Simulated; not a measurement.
B: several calculations on one system

## 1. Relaxation

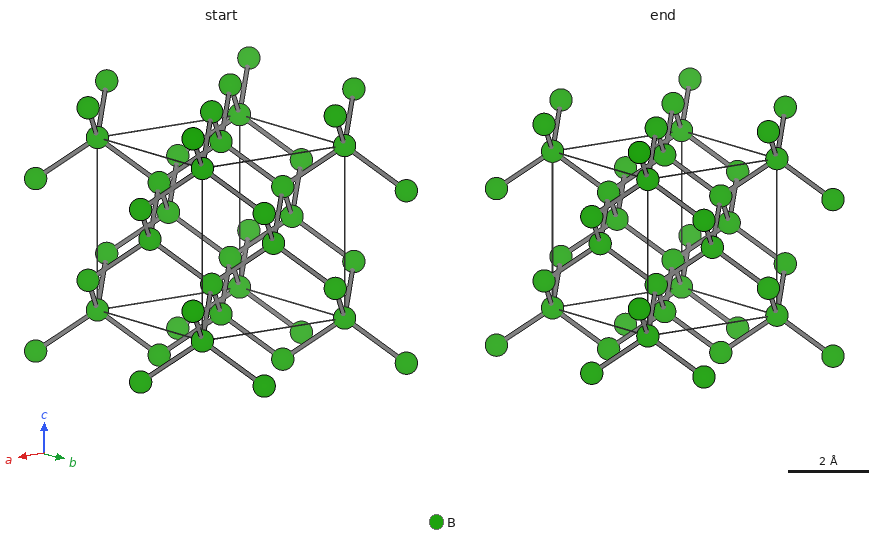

The structure of crystalline B (a generated structure, set up in Fd-3m) before (left) and after (right) a relaxation, at one scale.

Style: ball-and-stick. Shown: the conventional cell (4 times the calculation's cell), from a free direction. Lengths and directions refer to the drawn axes.

Case: cell and atoms relaxed from a first guess.

Method: DFT, PBE, PAW with the program's default frozen-core files, scalar-relativistic. (plane-wave cutoff 420 eV; k-point mesh 16 × 16 × 16; occupations fermi dirac; smearing width 0.05 eV; no spin polarisation; cell and atoms relaxed; force threshold 0.005 eV/Å; at most 80 steps)

### Describe what moved and what it gained.

No atom moves by more than 0.005 Å relative to the cell. The volume changes by −25.2 %, with a = b = c 4.465 → 4.052 Å (−9.2 %). Near-neighbour distances that change, for instance: B–B 1.933 → 1.755 Å. The space group stays Fd-3m (No. 227). After 5 accepted moves (7 points after the start) the energy has fallen by 333 meV per atom. All forces vanish by symmetry, so only the cell relaxes. Pressure: −30.45 GPa at the start and 0.00 GPa at the end. The SCF was repeated twice at an unchanged geometry on a basis and grid sized afresh for the cell, which shifted the energy by 1.4 meV per atom at most.

## 2. A change

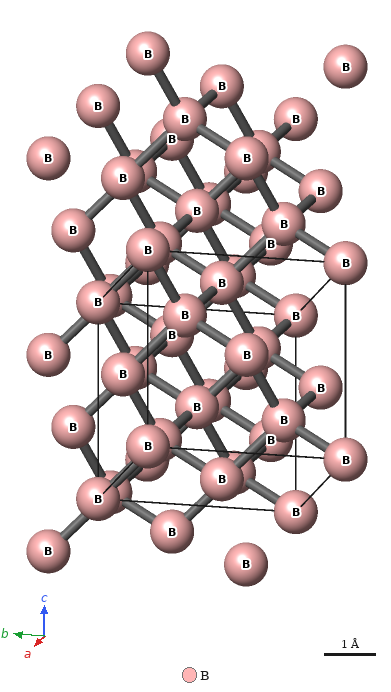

The starting point is solid B (a generated structure, set up in Fd-3m). A ball-and-stick model of the conventional cell (4 times the calculation's cell), repeated 2 × 1 × 2 with one cell outlined, seen from a free direction. Lengths and directions refer to the drawn axes.

All numbers below come from DFT, PBE, PAW with the program's default frozen-core files, scalar-relativistic. (plane-wave cutoff 420 eV; k-point mesh 16 × 16 × 16; occupations fermi dirac; smearing width 0.05 eV; no spin polarisation)

The variant: The cell is strained by 0.0 % along c and +1.0 % across it (volume +2.0 %), the atoms keeping their fractional coordinates. No relaxation follows.

### What does the calculation give for the changed structure?

Energy change: +1.7 meV per atom. Pressure: 0.0 GPa before, −3.4 GPa after. The principal stresses (compression positive) are −3.8 GPa along c and −3.2 GPa across it. All forces vanish by symmetry. Near-neighbour distances before and after: B–B 1.755 → 1.766 Å. The space group (tolerance 0.01 Å) goes from Fd-3m (No. 227) to I4_1/amd (No. 141).

## 3. Distortion

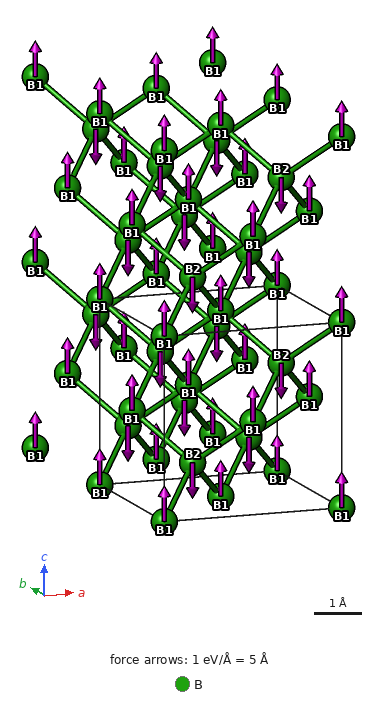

A changed version of crystalline B (a generated structure, set up in Fd-3m), with the computed forces as purple arrows. Besides, the cell is strained by +0.7 % along [1 1 0], −0.8 % along [1 −1 0], none along the third axis (volume 0.0 %). Style: ball-and-stick. Shown: the conventional cell (4 times the calculation's cell), repeated 1 × 2 × 2 with one cell outlined, slightly off an axis. Lengths and directions refer to the drawn axes.

All numbers below come from DFT, PBE, PAW with the program's default frozen-core files, scalar-relativistic. Set-up: plane-wave cutoff 420 eV; k-point mesh 16 × 16 × 16; occupations fermi dirac; smearing width 0.05 eV; no spin polarisation.

### How do the forces relate to the distortion?

The atoms keep their fractional coordinates. No relaxation follows. Some distances before and after: B–B 1.755 → 1.746 to 1.763 Å. The space group (tolerance 0.01 Å) goes from Fd-3m (No. 227) to Imma (No. 74). The energy changes by less than 1 meV per atom. The pressure goes from 0.0 to 0.0 GPa. The principal stresses (compression positive) are 1.9 GPa along [1 −1 0], 0.1 GPa along c, −2.0 GPa along [1 1 0]. The largest forces, 0.16 eV/Å, act on B1 and B2; on B1 it points along +c.

Time and hardware: 3 timed runs behind this (inputs of 2 atoms) took 2.7 to 7.3 s of wall time each, on one thread (processor not recorded). The program was a development build.
